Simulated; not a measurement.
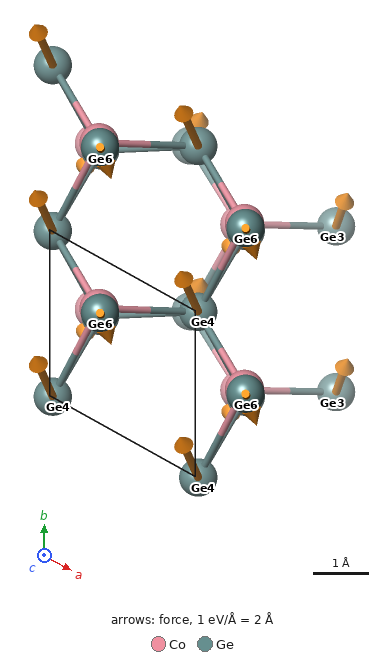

Starting geometry of solid CoGe2 (a generated structure, set up in P1) (coarse preliminary run) with the computed forces as orange arrows. Style: ball-and-stick. Shown: the cell of the calculation, repeated 2 × 2 × 1 with one cell outlined, along the c axis.

Computed with DFT PBE, scalar-relativistic, plane waves, PAW. (plane-wave cutoff 420 eV; k-point mesh 12 × 12 × 2; occupations gaussian; smearing width 0.2 eV; no spin polarisation; cell and atoms relaxed; force threshold 0.025 eV/Å; at most 60 steps)

> What follows when this structure is relaxed?

It isn't relaxed: the largest force vector, on a Ge atom, is 0.88 eV/Å. The final displacements have little in common with the starting forces (cosine between the two patterns 0.25). Over 10 accepted moves (11 points after the start) the energy falls by 316 meV per atom. The largest force component goes from 0.88 to 0.002 eV/Å. Pressure: −2.06 GPa at the start and −0.01 GPa at the end. At 1 point the geometry stayed and the basis and grid were re-selected for the new cell (energy shift of 0.6 meV per atom at most each time). A Ge atom moves most relative to the cell: 1.17 Å roughly along [1 −1 0]. Largest moves by element: Ge 1.17 Å, Co 0.58 Å. The drawn cell changes as follows: a 3.059 → 3.024 Å (−1.1 %), b 3.046 → 3.026 Å (−0.7 %), c 12.179 → 11.235 Å (−7.8 %), α 89.5° → 90.0°, β 89.2° → 90.0°, γ 119.1° → 119.9°; the volume changes by −10.1 %. Among the contacts that change: Co–Ge 3.834 → 2.421 Å, Ge–Ge 2.770 → 4.164 Å, Co–Ge 3.804 → 2.422 Å, Co–Ge 3.774 → 2.421 Å. New near contacts form: Co–Ge (3.77 → 2.42 Å), Co–Ge (3.79 → 2.42 Å), Co–Ge (3.80 → 2.42 Å), Co–Ge (3.83 → 2.42 Å). Near contacts open: Ge–Ge (2.77 → 4.16 Å), Ge–Ge (2.78 → 4.16 Å). Bond angles that change, for instance: Ge–Co–Ge 136.1° → 180.0°, Co–Ge–Ge 137.1° → 171.5°, Co–Ge–Ge 142.5° → 109.1°. The space group (tolerance 0.01 Å) goes from P1 (No. 1) to P-3m1 (No. 164).

Timing: the PBE cell relaxation behind this (6 atoms in its input) took 6.8 min on one thread of AMD EPYC 9R45 (Zen 5), with a peak memory of 0.85 GiB. The command was `dft run input.yaml --threads 1 --pin off --max-ram 2560MiB --backend cpu --events-out ev --progress --plain --runs-dir out`. The host was shared, and the program was a development build.
